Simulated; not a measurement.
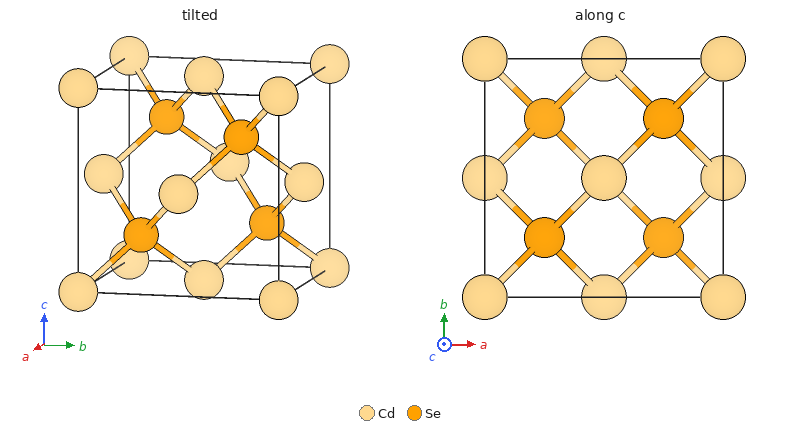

The image is a ball-and-stick drawing of a crystal, viewed slightly off an axis and along the c axis. The lines enclose the drawn cell (a repeat of the simulation cell); boundary atoms appear with their images.

CdSe, a = 6.20 Å, b = 6.20 Å, c = 6.19 Å, α = 90.00°, β = 90.00°, γ = 90.00°.

Method used: DFT PBE, scalar-relativistic, plane waves, PAW. It ran with a cutoff energy of 420 eV, k-points about 0.17 Å⁻¹ apart, Gaussian smearing of 0.02 eV, no spin polarisation.

### How large a gap does the method give, if there is one?

A semiconductor at this level, with a gap of 0.49 eV on the k-mesh (the true edges may lie between mesh points, so the gap can be somewhat smaller).

Provenance: a structure type filled with these elements by a generator (whether the compound takes this form wasn't checked). Earlier steps of the study may have refined or changed the cell and positions. The program was used for an electronic-structure calculation on it.

The run behind this (2 atoms in its input) took 4.6 min (wall time) on one thread of Arm Neoverse V2, with a peak memory of 1.7 GiB. Command: `dft run input.yaml --threads 1 --pin off --max-ram 2560MiB --backend cpu --events-out ev --progress --plain --runs-dir out`. The host was shared, and the program was a development build.
